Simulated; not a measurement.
System: ZnCu, space group Pm-3m (No. 221) (one of a set of cubic test structures, which need not be the stable phase).

Method: equation of state of a cubic crystal from periodic Kohn-Sham density functional theory without spin, third-order Birch-Murnaghan fit to the free energies; pressure corrected for the finite basis (development build). Level: HSE06.

```csv
setting,value
structure type,CsCl
atoms in cell,2
space group number,221
lattice centring,simple cubic
k mesh,4×4×4
occupation method,Fermi–Dirac
occupation width,0.1 eV
wave cutoff,700 eV
datasets,hand-made PAW
density tolerance,1e-10 eV
bands,24
density cutoff ratio,4
search for lower states,default
exchange singularity,regularized
```

What does the calculation give for the energy above the lowest point and pressure against volume? The volume takes the values 12.05, 12.44, 12.84, 13.23, 13.62 Å³/atom.

A third-order Birch–Murnaghan fit gives V0 = 12.89 Å³/atom, B0 = 117 GPa and B′ = 4.8. The energy above the lowest point is 22.6 meV/atom at volume 12.05 Å³/atom and 13.5 meV/atom at 13.62 Å³/atom; the lowest computed point is at volume 12.84 Å³/atom (0.0 meV/atom), and no other minimum shows. The pressure falls from 9.2 GPa at volume 12.05 Å³/atom to −5.6 GPa at 13.62 Å³/atom, and changes sign near 12.89 Å³/atom.

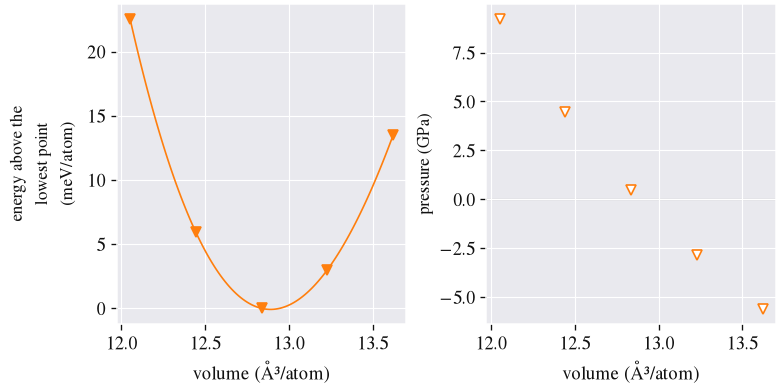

Caveats: coarse k-mesh, values are not converged in k.
